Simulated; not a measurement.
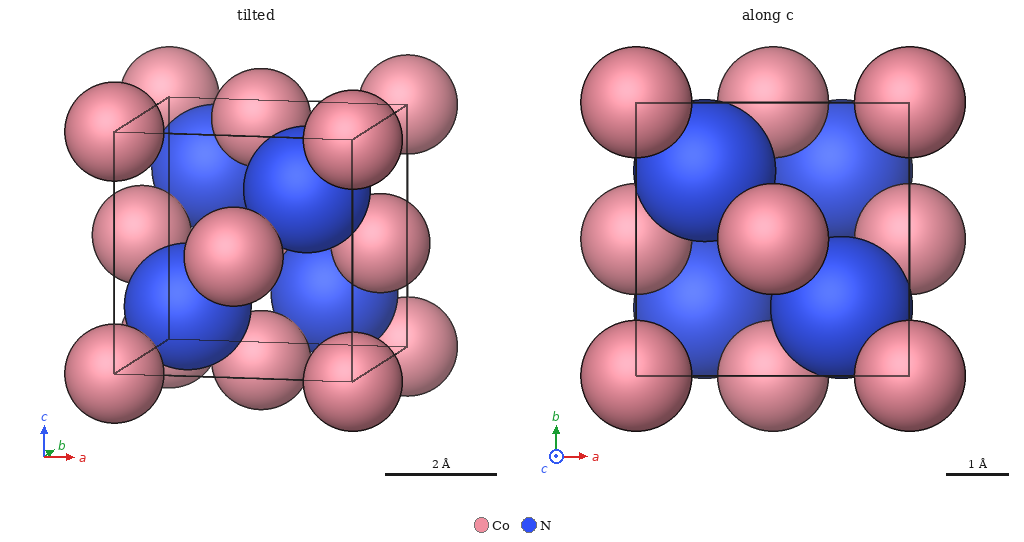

Space-filling drawing of the structure, looking slightly off an axis and along the c axis. The conventional unit cell is outlined; an atom on or near a face, edge or corner is repeated at each equivalent position. Cell: a = 4.43 Å, b = 4.43 Å, c = 4.43 Å, α = 90.00°, β = 90.00°, γ = 90.00°.

What is drawn is a generated cell, made by putting these elements into a known structure type (the compound may or may not exist in this form); it hasn't been relaxed. A calculation with the program used it as input.

> What structure is drawn here?

Chemical formula CoN. It takes space group F-43m (No. 216) on a face-centred cubic lattice. The structure type is zinc blende (sphalerite type). With Z = 4, the cell contains 4 Co, 4 N. The neighbours of Co are four N in a tetrahedral arrangement at about 1.9 Å. N is coordinated by four Co in a tetrahedral arrangement at about 1.9 Å.

Level of theory and settings: unnamed code, DFT, PAW plane waves, PBE, a plane-wave cutoff of 420 eV, k-points about 0.28 Å⁻¹ apart, Fermi-Dirac smearing of 0.1 eV, collinear spins.

> Which atoms carry magnetic moments in this run, and how do they order?

The state reached is antiferromagnetic. Sizes: Co 0.4 μB; net moment 0.0 μB in the run's cell of 4 atoms.

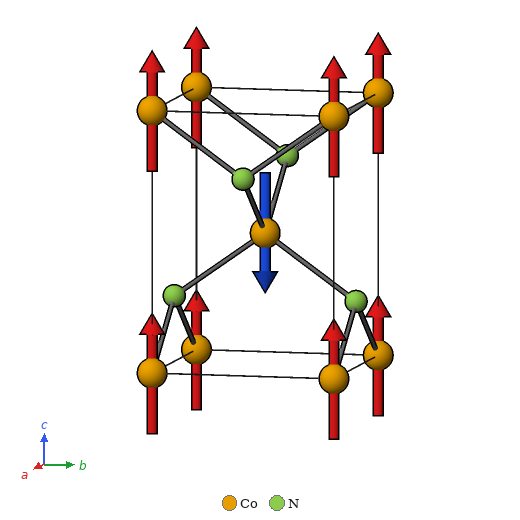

Site moments above 0.25 μB as arrows, small induced ones on non-metal atoms left out (red along the largest or up, blue against, purple across). The run's cell of 4 atoms is drawn, so axes and origin can differ from the first picture.

> Is the electronic structure metallic or gapped?

No gap: in this calculation bands cross the Fermi level.

> What net charge does each kind of atom have (Bader)?

Co +1.01 e; N -1.01 e.

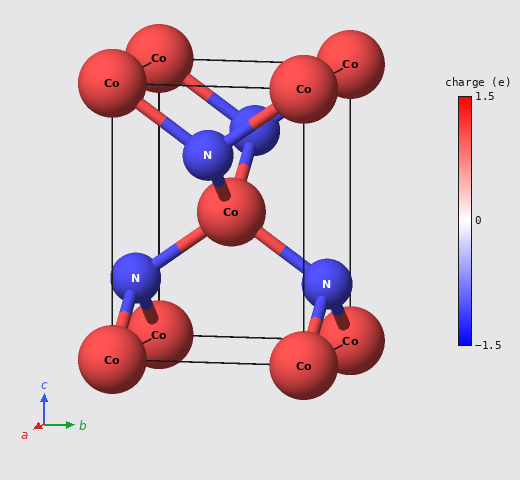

The atoms coloured by those charges. The run's cell of 4 atoms is drawn, so axes and origin can differ from the first picture.

> Is the structure in equilibrium?

No. All forces vanish to within 0.01 eV/Å. The pressure is -23.0 GPa, so the cell would contract.

The run behind this (4 atoms in its input) took 43 s (wall time) on one thread (processor not recorded). The program was a development build.
